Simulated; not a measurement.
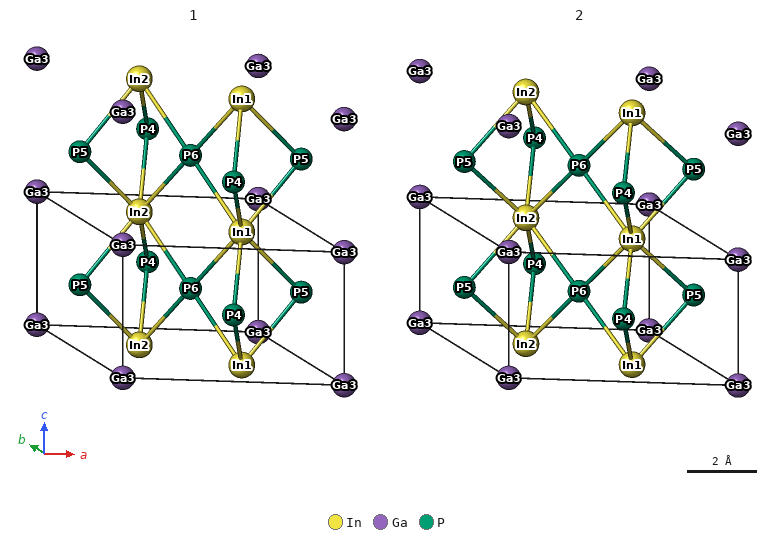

Two geometries of crystalline In2GaP3 (a generated structure, set up in P6/mmm), drawn at one scale. One is the start of a relaxation, the other its converged end. The picture is a ball-and-stick view of the cell of the calculation, repeated 1 × 1 × 2 with one cell outlined, seen slightly off an axis.

The calculation used DFT PBE, scalar-relativistic, plane waves, PAW. Set-up: plane-wave cutoff 420 eV; k-point mesh 6 × 6 × 10; occupations gaussian; smearing width 0.1 eV; no spin polarisation; cell and atoms relaxed; force threshold 0.01 eV/Å; at most 80 steps.

Which geometry has the lower energy?

Structure 1 is the relaxed one. The atoms keep their places relative to the cell (all moves are under 0.005 Å). Cell: a = b 6.711 → 6.478 Å (−3.5 %), c 3.781 → 3.998 Å (+5.7 %). Volume −1.5 %. Some distances before and after: In1–P4 2.707 → 2.737 Å. Among the angles between lasting bonds that change: P4–In1–P4 88.6° → 93.8°, In1–P4–In1 88.6° → 93.8°, In1–P4–In2 91.4° → 86.2°. The space group stays P6/mmm (No. 191). The energy falls by 5.8 meV per atom in 6 accepted moves (7 points after the start). All forces vanish by symmetry, so only the cell relaxes. The pressure goes from 0.27 to 0.00 GPa. At 1 point the geometry stayed and the basis and grid were re-selected for the new cell (energy shift of less than 0.05 meV per atom at most each time). The run took 110 s on 1 thread of Arm Neoverse V1, on a shared host, peak memory 0.5 GiB.
